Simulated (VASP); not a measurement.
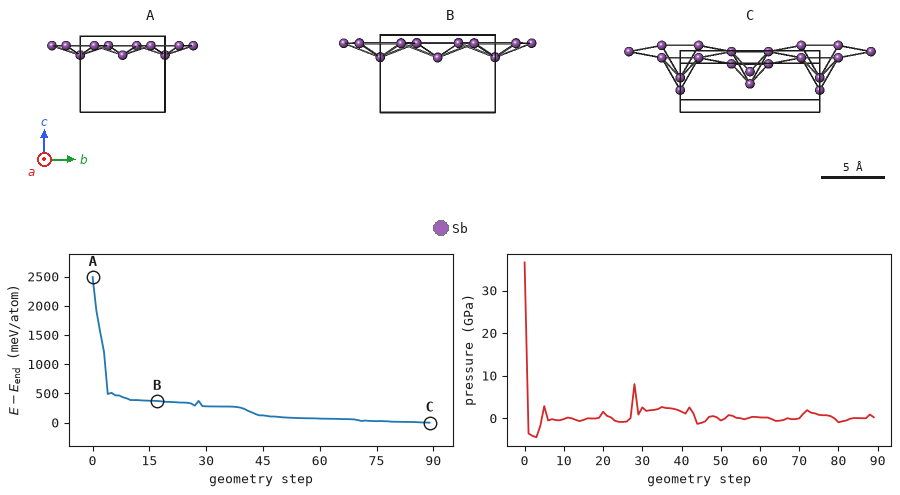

Frames of a relaxation of solid Sb (a generated structure, set up in Cm), marked on the history of the run. A ball-and-stick model of the conventional cell (2 times the calculation's cell), seen along the a axis. Lengths and directions refer to the drawn axes.

The run lets cell and atoms move.

Theory: Kohn-Sham DFT of a periodic cell, PBE, VASP PAW PBE potentials, recommended (VASP 6.6.1).

The input:
```
  PREC = Accurate
  ENCUT = 600
  EDIFF = 1E-6
  ISMEAR = 0
  SIGMA = 0.1
  LREAL = False
  LASPH = True
  NELM = 100
  ALGO = Normal
  ISIF = 3
  LWAVE = False
  LCHARG = False
  GGA = PE
  IBRION = 2
  NSW = 90
  EDIFFG = -0.04
```

Launched with:
```bash
cat potpaw_PBE.64/Sb/POTCAR > POTCAR
mpirun -np 1 vasp_std > vasp.out
```

What happens along the run?

Answer. The relaxation stopped without meeting its thresholds, so the last structure isn't shown to be converged. After 89 geometry steps the energy has fallen by 2492 meV per atom. Largest force component: 6.4 eV/Å at the start, 0.14 eV/Å at the end. The pressure goes from 36.57 to 0.25 GPa. The largest move relative to the cell is that of a Sb atom, 1.09 Å along [−1 0 −3]. The volume changes by −17.9 %, with a 5.644 → 4.253 Å (−24.6 %), b 6.742 → 11.091 Å (+64.5 %), c 6.503 → 3.997 Å (−38.5 %), β 111.9° → 90.0°. Among the contacts that change: Sb–Sb 7.162 → 3.463 Å, Sb–Sb 5.480 → 3.021 Å, Sb–Sb 2.431 → 4.578 Å, Sb–Sb 2.655 → 3.528 Å. Near contacts open, among them: Sb–Sb (2.43 → 4.58 Å). Bond angles that change, for instance: Sb–Sb–Sb 136.6° → 78.4°, Sb–Sb–Sb 111.7° → 140.8°. The space group stays Cm (No. 8). The volume changes by over a tenth within one run on a fixed set of plane waves, so the end point should be relaxed again from the new cell. From step 0 to 17: a Sb atom moves most (0.24 Å), volume +31.3 %, energy −2120 meV per atom. From step 17 to 89: a Sb atom moves most (0.92 Å), volume −37.5 %, energy −372 meV per atom.

```csv
step,"E − E(0), meV/atom","largest force component, eV/Å","pressure, GPa","volume, Å³/atom"
0,0.00,6.3865,36.57,38.275
1,-577.66,1.1224,-3.55,101.163
2,-941.82,1.1605,-4.12,89.293
3,-1277.76,1.1054,-4.43,79.641
4,-2001.79,0.5665,-1.79,57.142
5,-1981.06,1.0850,2.86,50.404
6,-2025.33,0.5718,-0.51,54.643
7,-2026.46,0.5691,-0.18,54.109
8,-2057.32,0.4397,-0.42,53.788
9,-2075.79,0.3026,-0.45,53.446
10,-2104.86,0.2182,-0.17,52.648
14,-2113.57,0.0658,-0.65,52.430
18,-2126.07,0.1205,-0.04,49.000
22,-2142.70,0.1505,0.25,44.127
27,-2201.07,0.3416,0.06,38.309
31,-2214.43,0.7372,1.75,35.971
35,-2216.13,1.0336,2.67,34.909
39,-2234.33,0.9481,1.98,35.012
43,-2343.86,0.8101,1.21,33.845
47,-2386.94,0.3433,0.34,34.171
52,-2407.03,0.2302,0.76,33.526
56,-2416.19,0.1628,-0.22,33.854
60,-2422.54,0.0907,0.23,34.395
64,-2426.72,0.0737,-0.61,36.119
68,-2432.39,0.2917,-0.19,36.110
72,-2456.21,0.7920,1.92,32.936
77,-2467.10,0.4652,0.72,33.510
81,-2477.45,0.1539,-0.69,34.275
85,-2481.47,0.1823,0.06,33.430
89,-2492.26,0.1433,0.25,31.426
```

The PBE cell relaxation behind this (3 atoms in its input) lasted 17 min of wall time on one MPI rank of Intel Xeon 6975P-C (Granite Rapids). The host was shared, so the time is rough.
